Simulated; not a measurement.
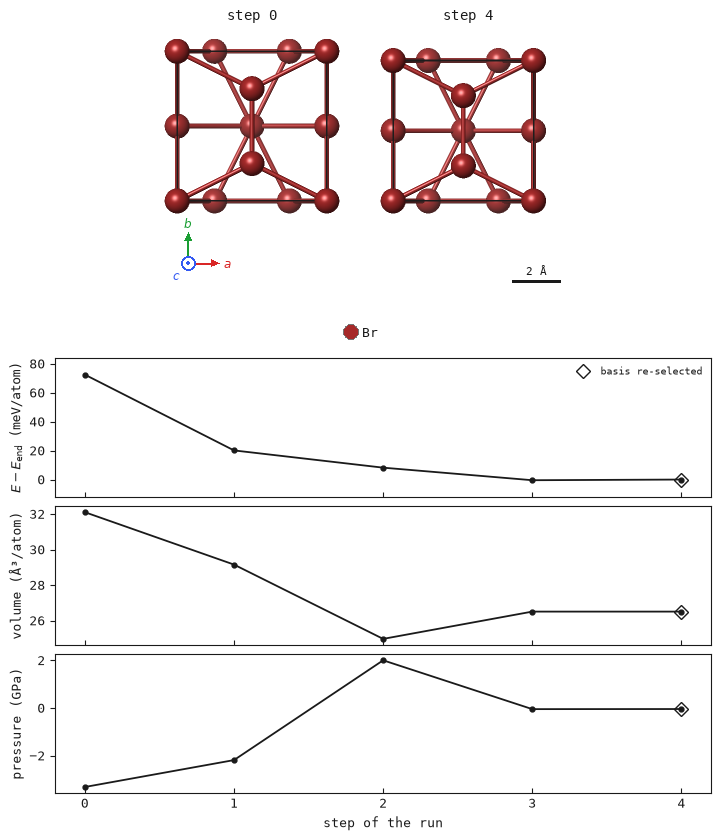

First and last geometry of a relaxation of solid Br (built on the beta-tungsten (A15)_223 type), with the history of the run. Style: ball-and-stick. Shown: the cell of the calculation, along the c axis.

Case: beta-tungsten (A15) type (Pm-3n, No. 223).

Theory: DFT PBE, scalar-relativistic, plane waves, PAW. (plane-wave cutoff 420 eV; k-point mesh 6 × 6 × 6; occupations gaussian; smearing width 0.1 eV; no spin polarisation; cell and atoms relaxed; force threshold 0.01 eV/Å; at most 80 steps)

> Read the history and describe the run.

It converged. No atom moves by more than 0.005 Å relative to the cell. Cell: a = b = c 6.356 → 5.963 Å (−6.2 %). Volume −17.4 %. Near-neighbour distances that change, for instance: Br–Br 3.553 → 3.333 Å, Br–Br 3.178 → 2.982 Å. The space group stays Pm-3n (No. 223). Over 3 accepted moves (4 points after the start) the energy falls by 72.5 meV per atom. All forces vanish by symmetry, so only the cell relaxes. Pressure: −3.32 GPa at the start and −0.04 GPa at the end. The SCF was repeated once at an unchanged geometry on a basis and grid sized afresh for the cell, which shifted the energy by 0.5 meV per atom at most. The run took about 70 core-seconds on a shared host.
